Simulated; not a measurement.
LaAgSn

```
Sn Ag La
1.0
     4.78556    0.00000    0.00000
    -2.39278    4.14442    0.00000
     0.00000    0.00000    8.28989
Sn Ag La
2 2 2
Direct
  0.33333 0.66667 0.95820
  0.66667 0.33333 0.45820
  0.33333 0.66667 0.50140
  0.66667 0.33333 0.00140
  0.00000 0.00000 0.75000
  0.00000 0.00000 0.25000
```

Space group P6₃mc; built by placing these elements on a known structure type; not relaxed (largest force 0.5 eV/Å).

All numbers below come from DFT, PAW plane waves, PBE.

Q: What can the converged electron localisation function tell about the bonding?

A: Ag–Sn (2.79 Å): the ELF is about 0.35 at the midpoint; no shared electron pair shows on this line.
La–Sn (3.26 Å): the ELF is about 0.25 at the midpoint; no localised pair shows between them.
La–Ag (3.45 Å): the ELF is about 0.10 at the midpoint: no localised pair shows between them.

Q: Which way does charge flow, and how much by Bader's partition?

A: Electrons move from La towards Sn and Ag. Bader charges: Sn −0.74, Ag −0.67 and La +1.42 e.

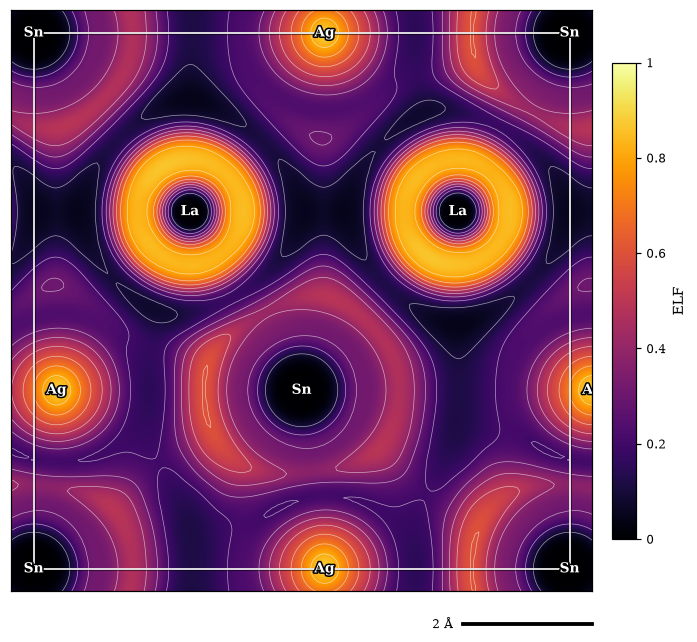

Computed electron localisation function on the (110) plane of the conventional cell. 

Run time: the run behind this (6 atoms in its input) took 51 s (wall time) on one thread (processor not recorded). The program was a development build.
